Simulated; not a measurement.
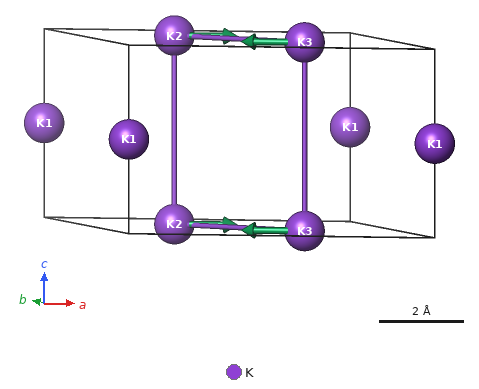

Lattice vibrations of solid K (a generated structure), space group P6/mmm (No. 191), at the zone centre. The optical levels lie at 26i, 44, 60 (×2), 72 (×2) cm⁻¹. One mode is drawn. Displacements are drawn as green arrows; their common scale and sign are arbitrary. The picture is a ball-and-stick view of the cell of the calculation, seen from a free direction.

These are results of DFT PBE, scalar-relativistic, plane waves, PAW, not measurements. (plane-wave cutoff 420 eV; k-point mesh 6 × 6 × 10; occupations fermi dirac; smearing width 0.15 eV; no spin polarisation)

The frequencies depend somewhat on the k-mesh and the smearing.

Question: To which level does it belong?

Answer: The level at 72 cm⁻¹. This is the E₂g mode (doubly degenerate; one member of the set is drawn), the highest optical level (1 lower level is imaginary, so the structure is unstable), Raman-active by symmetry. The K (1b) atoms stay at rest; all motion is along a; atoms of one kind move against one another, with no net shift of their sublattice.

Run time: the PBE phonon run behind this took 8.5 min on one thread of Arm Neoverse N1, with a peak memory of 1.2 GiB. The command was `dft run input.yaml --threads 1 --pin off --max-ram 2560MiB --backend cpu --events-out ev --progress --plain --runs-dir out`. The host was shared, and the program was a development build.
